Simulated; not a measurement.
## Geometry relaxation of Co (part 2 of 2)

Continued. System: Co (P6/mmm, 1 atom in the cell). Method: DFT, PBE, PAW with the program's default frozen-core files, scalar-relativistic, spin-polarised; cutoff 420 eV, 18×18×17 k-mesh, Fermi–Dirac smearing of 0.1 eV, collinear spins. Its volume is 0.68 times that of the source entry. It belongs to a series of runs on one base structure; here: shape and atoms relaxed at 0.68 of the volume.

Geometry of the input (Å; fractional positions):
```
2.1531  0.0000  0.0000
-1.0765  1.8646  0.0000
0.0000  0.0000  2.0361
Co 0.0000  0.0000  0.0000
```

What the program printed, continued
```
SCF iter   1: F=—  HF=-5124.479855 eV  |F-HF|=—  |Δ(HF+E_count)|=         —  Δρ=8.26e-5 (↑8.26e-5 ↓5.48e-5)  dr2=1.67e-7  dr2_m=2.62e-7  M=0.000 μB ∫|m|=0.000 μB  β_m=0.65  ethr=7.47e-10  ⟨swp⟩=2.9  Hψ=61688  notcnv=0
preconditioner: auto → none  [metal: Δε(μ)=0.009 eV  Ē_g=19.881 eV  σ=0.100 eV  W_gap=0.02  n_scr=0 (ndim 8)  ℏωp=39.0 eV  f_vac=0.000  D(μ)=1.60/eV (n_scr^D=26)]
SCF iter   2: F=—  HF=-5124.479855 eV  |F-HF|=—  |Δ(HF+E_count)|=   2.35e-8  Δρ=2.57e-5 (↑2.52e-5 ↓2.57e-5)  dr2=1.19e-8  dr2_m=4.19e-8  M=0.000 μB ∫|m|=0.000 μB  β_m=0.60  ethr=7.47e-10  ⟨swp⟩=2.4  Hψ=13841  notcnv=0
iter 3 did not close the SCF: its close was put off for a magnetic moment that had not settled (scf_convergence_deferred on its scf_iter line)
SCF iter   3: F=-5124.479855 eV  HF=-5124.479855 eV  |F-HF|=2.77e-8  |Δ(HF+E_count)|=   2.63e-8  Δρ=1.48e-5 (↑1.40e-5 ↓1.48e-5)  dr2=2.96e-8  dr2_m=1.84e-9  M=0.000 μB ∫|m|=0.000 μB  β_m=0.51  ethr=7.02e-11  ⟨swp⟩=4.9  Hψ=47762  notcnv=0
iter 4 did not close the SCF: its close was put off for a magnetic moment that had not settled (scf_convergence_deferred on its scf_iter line)
SCF iter   4: F=-5124.479855 eV  HF=-5124.479855 eV  |F-HF|=3.57e-10  |Δ(HF+E_count)|=   7.02e-9  Δρ=5.87e-6 (↑2.04e-6 ↓5.87e-6)  dr2=5.10e-10  dr2_m=7.53e-10  M=0.000 μB ∫|m|=0.000 μB  β_m=0.65  ethr=7.02e-11  ⟨swp⟩=4.7  Hψ=46030  notcnv=0
SCF iter   5: F=-5124.479855 eV  HF=-5124.479855 eV  |F-HF|=1.33e-10  |Δ(HF+E_count)|=  3.00e-11  Δρ=1.07e-6 (↑1.02e-6 ↓1.07e-6)  dr2=1.89e-10  dr2_m=7.11e-12  M=0.000 μB ∫|m|=0.000 μB  ethr=3.00e-12  ⟨swp⟩=4.0  Hψ=41990  notcnv=0
the starting moments were not kept: the SCF closed with an absolute magnetisation of 9.0e-5 μB, where they sum to 1.7 μB in size (1 site). That is at most 0.1 of that sum. Measured as dr2_m measures the in/out step, that magnetisation stands 2.2e-8 eV from none, at or under the dr2_threshold of 1.0e-7 eV: it is no larger than a step whose dr2_m would equal this threshold.
SCF 3 converged in 5 iterations: F = -5124.479855 eV  dr2 = 1.89e-10
relax step   3: F+E_penalty+E_count = -5124.47985495 eV  Δ(F+E_penalty+E_count) = -3.849e-6 eV  max|allowed force component| = 0.000e0 eV/Å  Δτ_max = 0.0000 Å  P = +138.494 GPa  Ω = 8.174 Å³  energy of the carried Pulay correction = +8.516e-9 eV  fix = [volume]  reactions: volume +138.494 GPa  (5 SCF iters, accepted)
Initial wavefunctions: pseudopotential atomic-orbital guess (no wavefunctions were taken with the density)
iter 1 solved again at ethr=5.07e-10 eV; its pass at ethr=3.10e-3 eV (dr2=8.61e-8 eV) is discarded
SCF iter   1: F=—  HF=-5124.479852 eV  |F-HF|=—  |Δ(HF+E_count)|=         —  Δρ=4.29e-6 (↑3.37e-6 ↓4.29e-6)  dr2=8.90e-10  dr2_m=5.43e-11  M=0.000 μB ∫|m|=0.000 μB  β_m=0.65  ethr=5.07e-10  ⟨swp⟩=4.2  Hψ=79226  notcnv=0
SCF iter   2: F=—  HF=-5124.479852 eV  |F-HF|=—  |Δ(HF+E_count)|=  1.19e-10  Δρ=1.67e-6 (↑1.67e-6 ↓1.08e-6)  dr2=1.82e-10  dr2_m=2.39e-11  M=0.000 μB ∫|m|=0.000 μB  β_m=0.52  ethr=5.23e-12  ⟨swp⟩=2.5  Hψ=14740  notcnv=0
SCF iter   3: F=—  HF=-5124.479852 eV  |F-HF|=—  |Δ(HF+E_count)|=  2.91e-11  Δρ=1.41e-6 (↑1.04e-6 ↓1.41e-6)  dr2=2.30e-10  dr2_m=3.97e-12  M=0.000 μB ∫|m|=0.000 μB  β_m=0.47  ethr=1.07e-12  ⟨swp⟩=2.0  Hψ=15052  notcnv=0
SCF iter   4: F=-5124.479852 eV  HF=-5124.479852 eV  |F-HF|=7.28e-12  |Δ(HF+E_count)|=  5.37e-11  Δρ=3.85e-7 (↑3.10e-7 ↓3.85e-7)  dr2=7.80e-12  dr2_m=4.00e-12  M=0.000 μB ∫|m|=0.000 μB  ethr=1.07e-12  ⟨swp⟩=3.6  Hψ=39482  notcnv=0
the starting moments were not kept: the SCF closed with an absolute magnetisation of 8.2e-5 μB, where they sum to 1.7 μB in size (1 site). That is at most 0.1 of that sum.
SCF 4 converged in 4 iterations: F = -5124.479852 eV  dr2 = 7.80e-12
relax step   4: F+E_penalty+E_count = -5124.47985190 eV  Δ(F+E_penalty+E_count) = +3.049e-6 eV  max|allowed force component| = 0.000e0 eV/Å  Δτ_max = 0.0000 Å  P = +138.494 GPa  Ω = 8.174 Å³  fix = [volume]  reactions: volume +138.494 GPa  stress off target by 3.10e-3 GPa on what of the cell is left free  SCF on the basis re-selected at this cell (its energy is not comparable with the rows above)  (4 SCF iters)
```

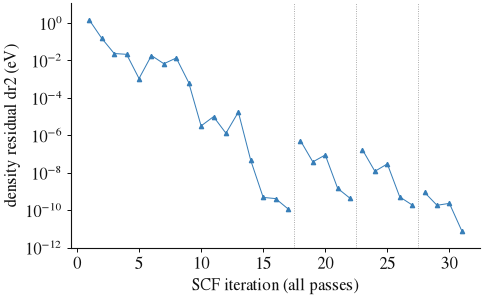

Figure 1. Convergence of the self-consistent field: density residual dr2 against the SCF iteration. The dotted lines part the SCF passes of the relaxation: geometry steps, rejected trials and re-solves on a re-selected basis. The passes take 17, 5, 5 and 4 iterations.

```
basis re-selected at this cell: Δ(F+E_penalty+E_count) = +3.049e-6 eV, ΔP = +0.000 GPa vs the last step (what re-selecting the basis moved, of the pressure what is left beyond the Pulay correction that the steps carried, after the strain that the cell walked since its last selection, with what the two solves' SCF thresholds leave and, on support functions, any second-order correction that the steps lacked; it is no measure of the basis error at this ecutwfc). This SCF's stress stands 3.10e-3 GPa from its target on what of the cell is left free (relax.cell.stress_tol is 2.30e-1 GPa) and its largest allowed force component is 0.00e0 eV/Å (relax.f_tol is 5.00e-3 eV/Å): within both
SCF converged after 4 iterations
Magnetization: 0.0001 μB (8.5000 up, 8.5000 down)
Absolute magnetization: 0.0001 μB (∫|ρ↑−ρ↓|, with the PAW one-centre terms)
Spin contamination: 0.0000 ħ² per cell (⟨S²⟩ above its minimum at these occupations)
Per-site moments (μB) at R_I (Å): [(7.941318738876463e-5, 0.8392224932856837)]
Free energy (F): -5124.479852 eV
Harris-Foulkes:  -5124.479852 eV  (|F-HF|=7.28e-12)
Internal energy: -5124.427093 eV  (E = F + TS)
E sigma→0 (E₀):  -5124.453473 eV
Entropy (-TS):   -0.052759 eV (-52.759 meV/atom)
Fermi energy:    26.168838 eV
--- Per-component energies (eV) ---
  E_band       = -127.911265
  E_kinetic    = 467.558435
  E_local      = -2482.981111  (includes V_loc(G=0)·N_el)
  E_nonlocal   = 460.787958
  E_hartree    = 1069.119949
  E_xc         = -162.510370
  E_vxc        = -210.002274  (∫ρ·V_xc dr)
  E_paw        = -1521.797893  (= ΣΔE_a)
  E_vpaw       = -501.514146  (= ΣTr[D̂ρ^β])
  E_aug_tail   = 0.000082  (compensation charges beyond the density's cutoff)
  E_ewald      = -2954.604143
  E_smearing   = -0.052759  (= −TS)
  E_closure    = 0.000000  (closes the sum)
  Σ components = -5124.479852   (vs F -5124.479852, Δ=0.00e0)
--- Forces (eV/Å), atoms counted from 1 ---
  atom   1  Co    -0.00000000    -0.00000000     0.00000000
  max |Σ_I F_I| component: 8.22e-33 eV/Å
--- Stress (GPa, compression-positive) ---
      138.495957      -0.000000       0.000000
       -0.000000     138.495957       0.000000
        0.000000       0.000000     138.491307
  P = ⅓ Tr σ = 138.4944 GPa (1384.944 kbar)
--- Band table (eV; the first three rows and the last of 666) ---
  k-point 0 ↑: bands = ["-69.4903", "-32.1579", "-32.1579", "-32.0636", "15.4136", "20.4770", "23.4933", "23.4933", "27.0786", "27.0786", "50.5827", "51.2922", "57.5301", "59.2587"]
  k-point 1 ↑: bands = ["-69.4829", "-32.1543", "-32.1543", "-32.1069", "15.5542", "20.5733", "23.5128", "23.5128", "27.0001", "27.0001", "49.1730", "51.4071", "59.0090", "59.4960"]
  k-point 2 ↑: bands = ["-69.4615", "-32.2303", "-32.1438", "-32.1438", "15.9645", "20.8551", "23.5688", "23.5688", "26.7786", "26.7786", "46.4894", "51.7488", "60.1882", "60.1882"]
  k-point 332 ↓: bands = ["-69.0245", "-33.0631", "-32.7532", "-32.7532", "20.9507", "20.9507", "24.0099", "24.0099", "27.9006", "39.4678", "41.4447", "41.4447", "43.6127", "43.6127"]
--- Relaxed structure (3 steps of the walk, 3 accepted, 1 SCFs on fresh bases) ---
  F+E_penalty+E_count = -5124.47985190 eV   max|allowed force component| = 0.000e0 eV/Å   (the final SCF, on the basis selected at the relaxed cell)
  cell:  # Å, volume = 8.1744 Å³
    - [2.153947777488653, 0.0, 0.0]
    - [-1.0769738887443265, 1.8653734937302051, 0.0]
    - [0.0, 0.0, 2.0344787716016572]
  atoms:
    - { symbol: Co, position: [0.0, 0.0, 0.0] }
```

File rho_z.tsv
```
# z_ang	rho[e/angstrom^3]	rho_spin[e/angstrom^3]
# format = dft-planar-average/11
# lattice	2.153947777	0.000000000	0.000000000
# lattice	-1.076973889	1.865373494	0.000000000
# lattice	0.000000000	0.000000000	2.034478772
# sites	1
# site	27	0.000000000	0.000000000	0.000000000
0.000000	5.656734e0	2.436755e-5
0.135632	4.911917e0	2.368806e-5
0.271264	3.322908e0	1.934259e-5
0.406896	1.922286e0	1.194544e-5
0.542528	1.079259e0	5.885058e-6
0.678160	6.594724e-1	2.276871e-6
0.813792	4.705794e-1	5.217487e-7
0.949423	4.027478e-1	-1.885295e-7
1.085055	4.027478e-1	-1.885295e-7
1.220687	4.705794e-1	5.217487e-7
1.356319	6.594724e-1	2.276871e-6
1.491951	1.079259e0	5.885058e-6
1.627583	1.922286e0	1.194544e-5
1.763215	3.322908e0	1.934259e-5
1.898847	4.911917e0	2.368806e-5
```

Trajectory as extended XYZ (Å, eV, eV/Å), 4 frames, from step=1 to step=4
```
1
Lattice="2.1531 0.0000 0.0000 -1.0765 1.8646 0.0000 0.0000 0.0000 2.0361" Properties=species:S:1:pos:R:3:forces:R:3 step=1 energy=-5124.47983 pressure_GPa=138.52
Co    0.0000    0.0000    0.0000    0.0000   0.0000   0.0000
1
Lattice="2.1536 0.0000 0.0000 -1.0768 1.8651 0.0000 0.0000 0.0000 2.0351" Properties=species:S:1:pos:R:3:forces:R:3 step=2 energy=-5124.47985 pressure_GPa=138.50
Co    0.0000    0.0000    0.0000    0.0000   0.0000   0.0000
1
Lattice="2.1539 0.0000 0.0000 -1.0770 1.8654 0.0000 0.0000 0.0000 2.0345" Properties=species:S:1:pos:R:3:forces:R:3 step=3 energy=-5124.47985 pressure_GPa=138.49
Co    0.0000    0.0000    0.0000    0.0000   0.0000   0.0000
1
Lattice="2.1539 0.0000 0.0000 -1.0770 1.8654 0.0000 0.0000 0.0000 2.0345" Properties=species:S:1:pos:R:3:forces:R:3 step=4 energy=-5124.47985 pressure_GPa=138.49
Co    0.0000    0.0000    0.0000    0.0000   0.0000   0.0000
```

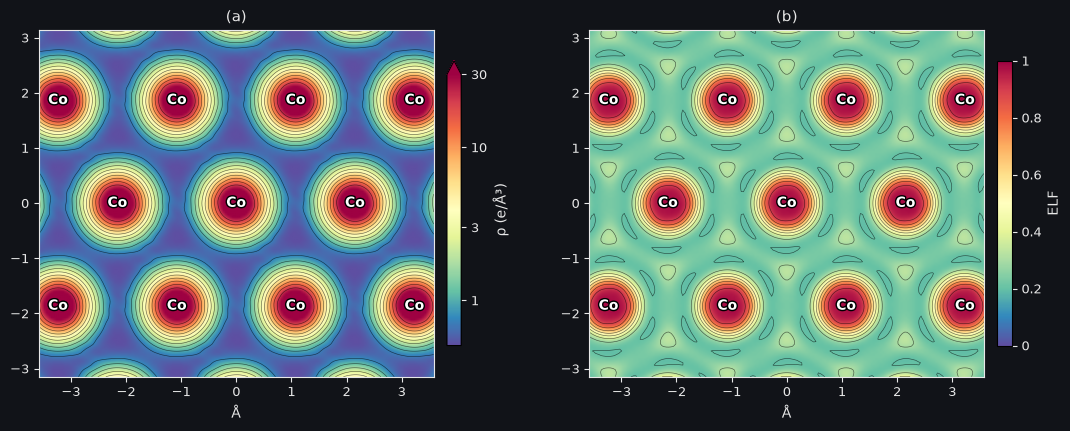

Figure 2. (a) valence electron density; (b) electron localisation function on the (001) plane of the conventional cell. The plane passes through Co nuclei. Co–Co (2.15 Å): the density is about 0.63 e/Å³ at the midpoint; the ELF is about 0.25 at the midpoint; no shared electron pair. Away from the nuclei the density in this plane falls to 0.51 e/Å³ at its lowest. The strong features right at Co lie inside the PAW spheres (semicore, d or f shells) and say nothing about bonding. The plotted fields are those of the smooth pseudo-waves, so they aren't physical inside the PAW spheres.

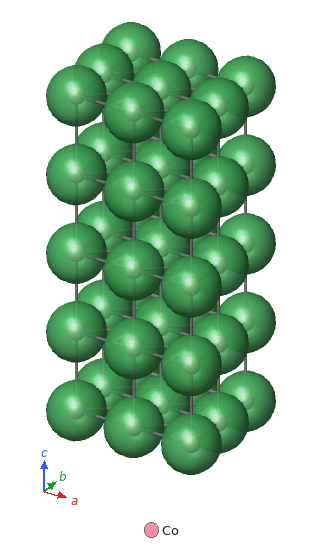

Figure 3. Isosurface of the valence pseudo-density at 1.5 e/Å³ (green), seen slightly off an axis. Sticks mark near contacts. The outline is the cell set on symmetry axes. At this value the density breaks into separate islands; it holds about 80 % of the electrons treated as valence (semicore included). It is pinched off along the Co–Co (2.03 Å) and Co–Co (2.15 Å) contacts. On the grid the lowest density along these lines, outside the cores, is 0.74 e/Å³ (Co–Co, 2.03 Å) and 0.63 e/Å³ (Co–Co, 2.15 Å).

Key numbers

- outcome: converged
- space group (tolerance 0.01 Å): P6/mmm (191)
- electrons treated: 17
- free energy: −5124.4799 eV
- Fermi energy: 26.169 eV
- net moment of the cell: 0.00 μB
- integrated absolute moment: 0.00 μB
- pressure: 138.49 GPa
- final volume: 8.17 Å³
- largest force (length of the vector) at the end: under 0.001 eV/Å
- final cell: a = 2.154 Å, b = 2.154 Å, c = 2.034 Å, α = 90.00°, β = 90.00°, γ = 120.00°
- wall time: 36 s
- peak memory: 0.35 GiB

Remarks

Warnings of the run: starting moments were lost or changed. The cell is under a pressure of 138 GPa at this level, so it is not at its volume of zero pressure.

Hardware used: one thread of Arm Neoverse V1. The host was shared with other jobs. The program was a development build.
